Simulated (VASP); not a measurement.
GeSe (2 atoms in the cell), run with VASP.

INCAR
```
ENCUT = 520.000000
SIGMA = 0.020000
EDIFF = 1.00e-07
GGA = PE
PREC = Accurate
IBRION = -1
ISIF = 2
ISMEAR = -1
NBANDS = 17
NSW = 0
LASPH = .TRUE.
LCHARG = .FALSE.
LWAVE = .FALSE.
LREAL = .FALSE.
NELM = 66
NELECT = 24
```

KPOINTS
```
KPOINTS created by Atomic Simulation Environment
0
Gamma
8 8 8
0 0 0
```

POSCAR
```
Ge Se
 1.0000000000000000
     0.0000000000000000    2.7265638485000001    2.7265638485000001
     2.7265638485000001    0.0000000000000000    2.7265638485000001
     2.7265638485000001    2.7265638485000001    0.0000000000000000
 Ge  Se
   1   1
Cartesian
  0.0000000000000000  0.0000000000000000  0.0000000000000000
  2.7265638485000001  2.7265638485000001  2.7265638485000001
```

How does the iteration go?

Answer. Converged, in 15 steps. The energy change comes down, with one marked jump up, by a factor of about 300, at step 6. The jump at step 6 comes where the charge density, held fixed for the first 5 steps, starts to be updated. The input holds a fault (wrong number of electrons). The SCF closed all the same, which doesn't make the results meaningful for the real system.

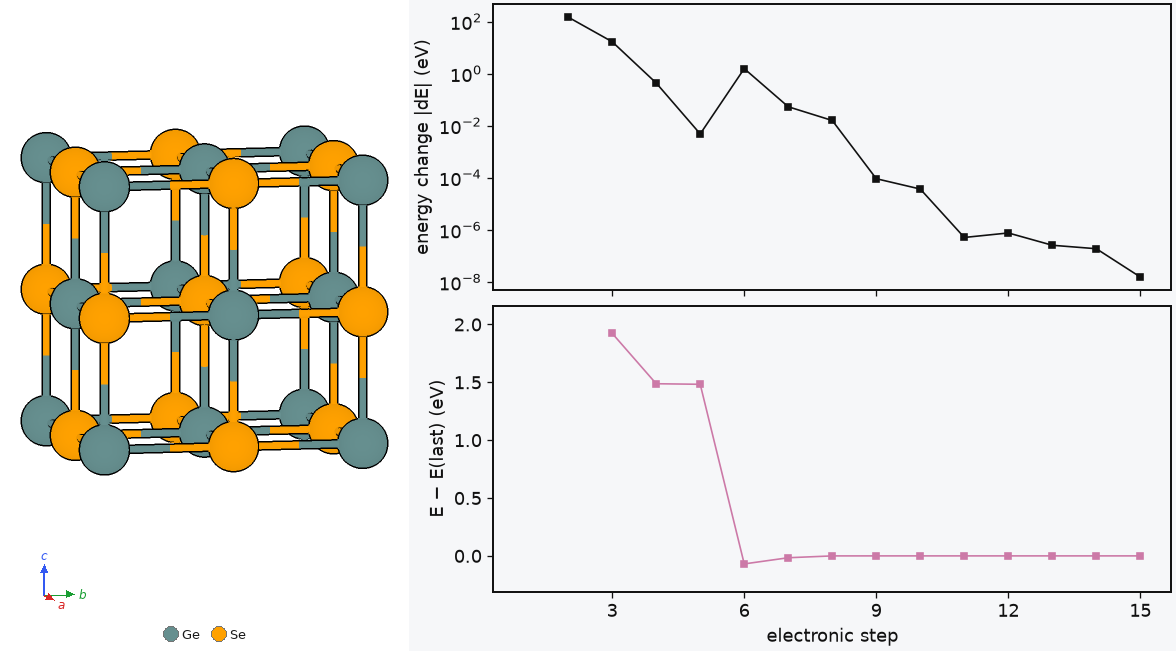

Beside the plot: the structure in its conventional cell.

Electronic steps of a calculation: energy change |dE|, free energy less its last value. The first two energies lie far off the scale and aren't drawn.

The VASP run behind this (2 atoms in its input) took 19 s on one MPI rank of Intel Xeon Platinum 8488C. Command: `mpirun -np 1 vasp_std`. The host was shared with other jobs.
